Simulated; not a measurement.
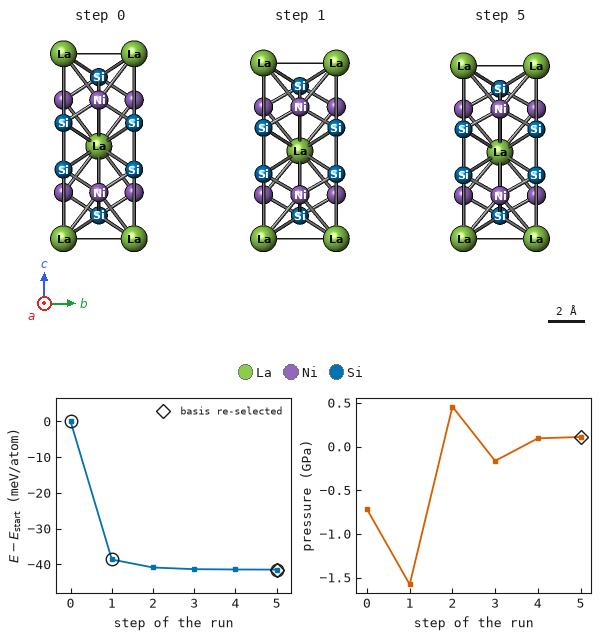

Frames of a relaxation of crystalline LaSi₂Ni₂ (built on the ThCr2Si2 type) (coarse preliminary run), marked on the history of the run. Style: ball-and-stick. Shown: the conventional cell (2 times the calculation's cell), along the a axis. Lengths and directions refer to the drawn axes.

The calculation used DFT PBE, scalar-relativistic, plane waves, PAW. Set-up: plane-wave cutoff 420 eV; k-point mesh 8 × 8 × 8; occupations gaussian; smearing width 0.05 eV; collinear spin; cell and atoms relaxed; force threshold 0.03 eV/Å; at most 60 steps.

Q: What happens along the run?

A: The largest moves relative to the cell, 0.066 Å, are those of Si atoms. Ni and La stay in place. The volume changes by −0.4 %, with a = b 3.978 → 4.108 Å (+3.3 %), c 10.418 → 9.738 Å (−6.5 %). Some distances before and after: La–Si 3.897 → 3.576 Å, La–Ni 3.277 → 3.185 Å, La–Si 3.104 → 3.179 Å, Si–Si 2.625 → 2.586 Å. The space group stays I4/mmm (No. 139). Over 4 accepted moves (5 points after the start) the energy falls by 41.5 meV per atom. Largest force component: 0.72 eV/Å at the start, 0.0037 eV/Å at the end. Pressure: −0.72 GPa at the start and 0.11 GPa at the end. The SCF was repeated once at an unchanged geometry on a basis and grid sized afresh for the cell, which shifted the energy by less than 0.05 meV per atom at most. The program noted that the starting moments weren't kept. Energy changes below include the shifts from bases selected anew. From step 0 to 1: Si atoms move most (0.05 Å), volume +0.9 %, energy −38.6 meV per atom. From step 1 to 5: Si atoms move most (0.02 Å), volume −1.2 %, energy −2.8 meV per atom.

```
step  E − E(0), meV/atom  largest force component, eV/Å  pressure, GPa  volume, Å³/atom                      note
   0                0.00                         0.7168          -0.72           16.489                          
   1              -38.62                         0.1982          -1.58           16.636                          
   2              -40.86                         0.0868           0.46           16.360                          
   3              -41.33                         0.0611          -0.16           16.452                          
   4              -41.42                         0.0034           0.09           16.431                          
   5              -41.46                         0.0037           0.11           16.431  same geometry, new basis
```

Timing: the PBE cell relaxation behind this (5 atoms in its input) took 62 s of wall time on 4 threads of Intel Xeon Platinum 8259CL (Skylake/Cascade Lake), with a peak memory of 0.72 GiB. Command: `dft run input.yaml --threads 4 --pin off --max-ram 8192MiB --backend cpu --events-out ev --progress --plain --runs-dir out`. The host was shared, and the program was a development build.
